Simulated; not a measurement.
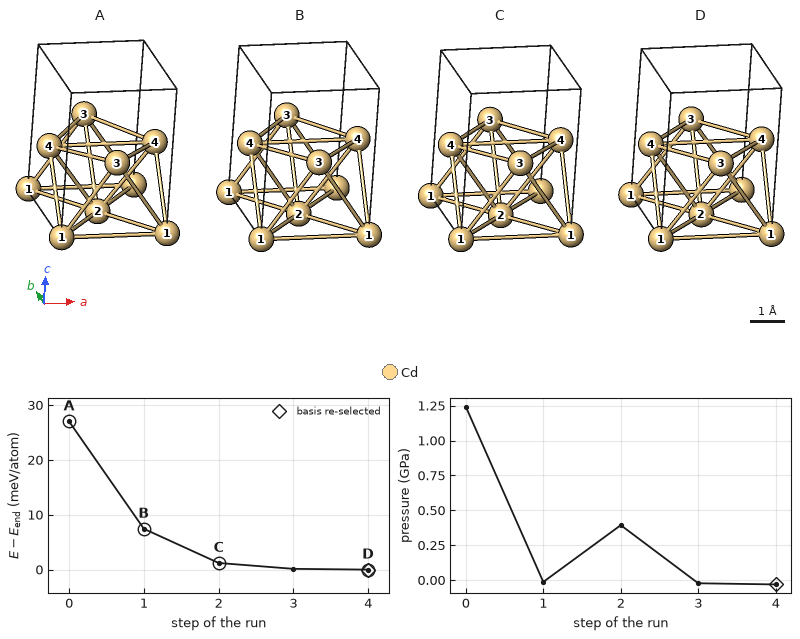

Frames of a relaxation of solid Cd (a generated structure, set up in P1) (coarse preliminary run), marked on the history of the run. A ball-and-stick model of the cell of the calculation, seen slightly off an axis.

Computed with DFT PBE, scalar-relativistic, plane waves, PAW.

The input:
```yaml
crystal:
  lattice:
    - [-2.2536327008, 0.0386851016, -2.3009939687]
    - [-2.2105822466, -4.4892530041, 2.3353137176]
    - [-2.19856759, 4.3998681444, 2.1685586547]
  atoms:
    - { symbol: Cd, position: [0.0085861562, 0.0025294127, 0.0103689994] }
    - { symbol: Cd, position: [0.5062737187, 0.5030655806, 0.0081154708] }
    - { symbol: Cd, position: [0.4850921433, 0.0012205117, 0.5084307845] }
    - { symbol: Cd, position: [4.79819e-05, 0.4931844951, 0.4730847453] }
basis:
  ecutwfc: 420
kpoints:
  mp_grid: { grid: [6, 4, 4] }
hamiltonian:
  xc: pbe
scf:
  occupations: { method: gaussian, width: 0.2 }
  lower_state_search: "off"
output:
  forces: true
  stress: true
  eigenvalues: true
relax:
  adjacent_minimum: "off"
  f_tol: 0.025
  max_steps: 60
  cell: { stress_tol: 0.25 }
```

Launched with:
```bash
dft run input.yaml --threads 1 --pin off --max-ram 2560MiB --backend cpu --events-out ev --progress --plain --runs-dir out
```

What happens along the run?

Cd4 moves most relative to the cell: 0.13 Å roughly along [0 1 3]. The drawn cell changes as follows: a 3.221 → 3.388 Å (+5.2 %), b 5.522 → 5.402 Å (−2.2 %), c 5.375 → 5.413 Å (+0.7 %), α 109.3° → 111.1°, β 89.6° → 90.0°, γ 91.8° → 90.0°; the volume changes by +2.5 %. Near-neighbour distances that change, for instance: Cd1–Cd4 3.297 → 3.069 Å, Cd2–Cd4 2.988 → 3.197 Å, Cd1–Cd1 3.221 → 3.388 Å, Cd2–Cd4 (another image) 3.301 → 3.200 Å. The space group, which depends on the tolerance, stays P1 (No. 1). The energy falls by 27.0 meV per atom in 3 accepted moves (4 points after the start). Largest force component: 0.38 eV/Å at the start, 0.012 eV/Å at the end. Pressure: 1.24 GPa at the start and −0.03 GPa at the end. The SCF was repeated once at an unchanged geometry on a basis and grid sized afresh for the cell, which shifted the energy by 0.1 meV per atom at most. The run took 91 s on 1 thread of Arm Neoverse V1 (shared host), peak memory 0.42 GiB. Energy changes below include the shifts from bases selected anew. From step 0 to 1: Cd4 moves most (0.11 Å), volume +2.2 %, energy −19.6 meV per atom. From step 1 to 2: Cd atoms move most (0.02 Å), volume −0.7 %, energy −6.2 meV per atom. From step 2 to 4: Cd3 moves most (0.02 Å), volume +1.0 %, energy −1.2 meV per atom.

```csv
step,"E − E(0), meV/atom","largest force component, eV/Å","pressure, GPa","volume, Å³/atom",note
0,0.00,0.3825,1.24,22.543,
1,-19.58,0.0753,-0.01,23.047,
2,-25.81,0.0622,0.39,22.886,
3,-26.88,0.0118,-0.02,23.112,
4,-27.02,0.0118,-0.03,23.112,"same geometry, new basis"
```
